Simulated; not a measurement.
**BN (slab): density, localisation and related maps**

```xyz
4
Lattice="2.5082 0.0000 0.0000 -1.2541 2.1721 0.0000 0.0000 0.0000 17.5000" Properties=species:S:1:pos:R:3 pbc="T T T"
B     0.0000    1.4481    4.4999
N     1.2541    0.7240    4.4999
B    -0.6270    1.8101    8.2799
N     1.8811    0.3620    8.2799
```

A point of a scan over the structure, not its minimum; PAW files of the earlier set (soft_1).

All numbers below come from DFT PBE+D3(BJ), scalar-relativistic, plane waves, PAW.

In a PAW calculation such maps are meaningful between the atoms, not at the nuclei.

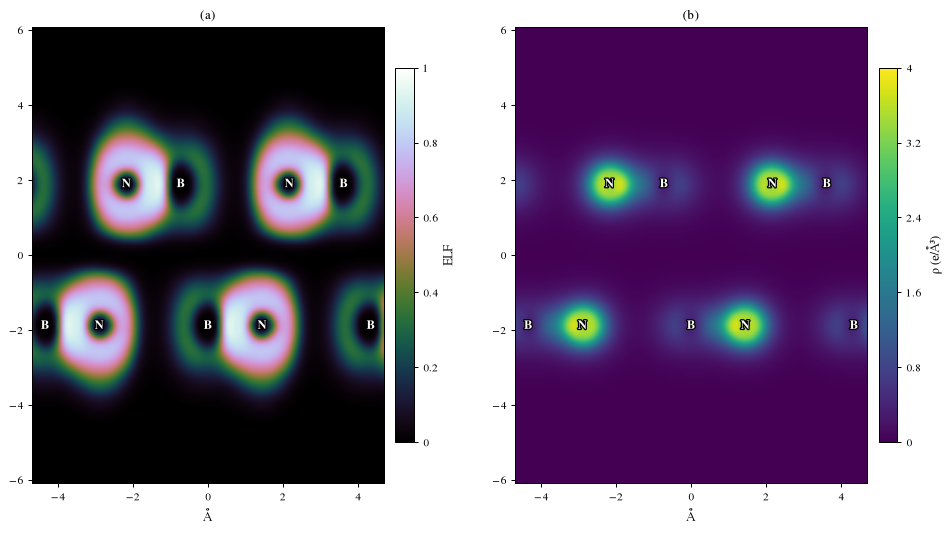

Figure 1. (a) ELF; (b) valence charge density (pseudo) on the (110) plane of the calculation cell, a cut from vacuum to vacuum.

### Read the bonding off the picture.

- The plane passes through B and N nuclei.
- B–N (1.45 Å): the density is about 1.8 e/Å³ at the midpoint; the ELF peaks at about 0.95 between the atoms (a shared but strongly polarised pair).
- The density dies away to nearly zero in the vacuum.

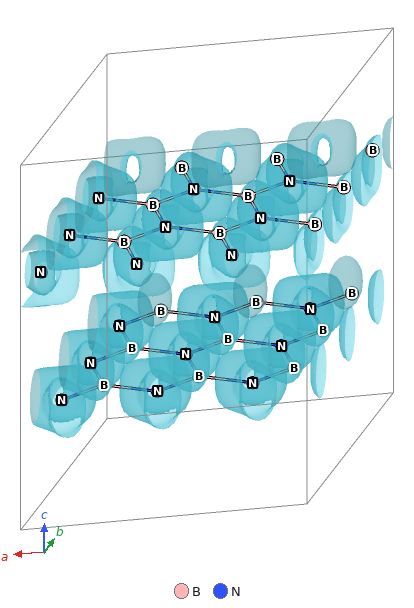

Figure 2. Isosurface of the electron localisation function at 0.75 (cyan), seen at an oblique angle. Only the valence region is drawn (cores and ρ < 0.01 e/Å³ removed). Sticks mark near contacts.

### Describe the localisation domains.

At this value the surface marks out two regions on N in which the atom's valence shell and bonds are merged, counted in one cell of 4 atoms. Counts are for one cell; the picture repeats the cell along the surface.

### Does the calculation give a band gap?

It is gapped, with a Kohn–Sham gap of 4.4 eV on the k-point mesh, an upper bound to the gap of this method.

The PBE+D3(BJ) single point behind this (4 atoms in its input) needed 8.8 s on one thread of Arm Neoverse V1, with a peak memory of 0.34 GiB. The command was `dft run input.yaml --threads 1 --pin off --max-ram 3072MiB --backend cpu --events-out ev --progress --plain --runs-dir out`. The host was shared with other jobs. The program was a development build.
